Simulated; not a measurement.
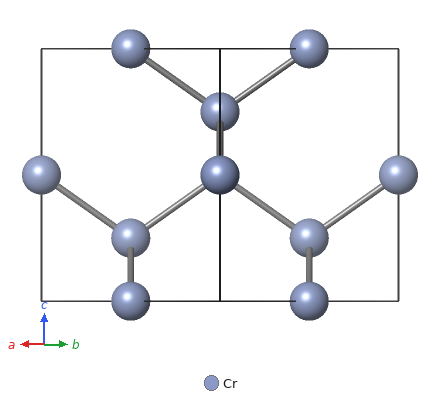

The structure, seen along [110]; the drawing may span several cells.

Structure (in its standard cell), the input geometry of an electronic-structure calculation (not necessarily at equilibrium); the starting structure was generated, so it need not be a known form of this composition:

```
CELL_PARAMETERS angstrom
4.94276 0.00000 0.00000
0.00000 4.94276 0.00000
0.00000 0.00000 4.94276
ATOMIC_POSITIONS crystal
Cr 0.75000 0.75000 0.75000
Cr 0.00000 0.50000 0.00000
Cr 0.75000 0.25000 0.25000
Cr 0.00000 0.00000 0.50000
Cr 0.25000 0.75000 0.25000
Cr 0.50000 0.50000 0.50000
Cr 0.25000 0.25000 0.75000
Cr 0.50000 0.00000 0.00000
```

What does the kinematic electron diffraction pattern along [110] look like at 80 kV (B = 0.5 Å²)?

Answer. The spots form a centred rectangular net with both shortest vectors at d = 2.85 Å, 70.5° apart. They are -1 1 -1 and -1 1 1. The pattern has symmetry 2mm. The lattice centring (F) removes all reflections that break h + k = 2n, h + l = 2n; a screw axis and a glide plane both extinguish reflections such as 0 0 2, 0 0 6; reflections such as 2 -2 -2, 2 -2 2, 4 -4 2 are allowed by the space group but vanish because the atoms sit on special positions.

Strongest reflections with d > 0.88 Å, one of each family (|F|² from tabulated Gaussian fits of the electron scattering factors, times a small damping for the curvature of the Ewald sphere):

```tsv
hkl	d (Å)	I (strongest = 100)
1 -1 1	2.854	100
2 -2 0	1.748	83
0 0 4	1.236	36
1 -1 3	1.490	29
2 -2 4	1.009	19
3 -3 1	1.134	14
```

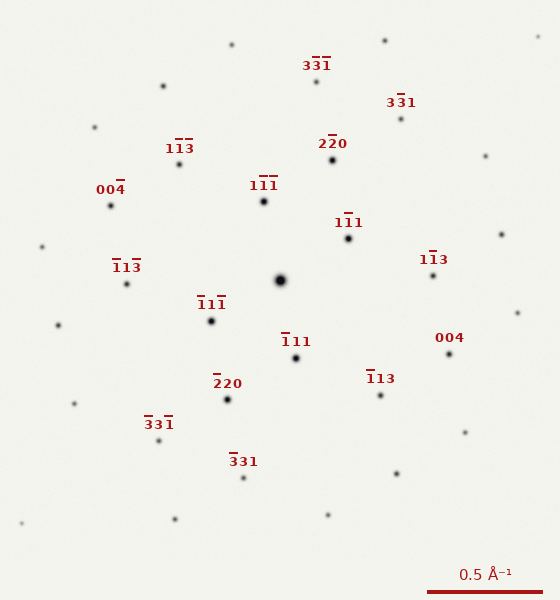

Calculated pattern, seen from the source side with [110] pointing towards the source.

Timing: the run behind this (2 atoms in its input) took 2.4 s of wall time on 2 threads (processor not recorded). The program was a development build.
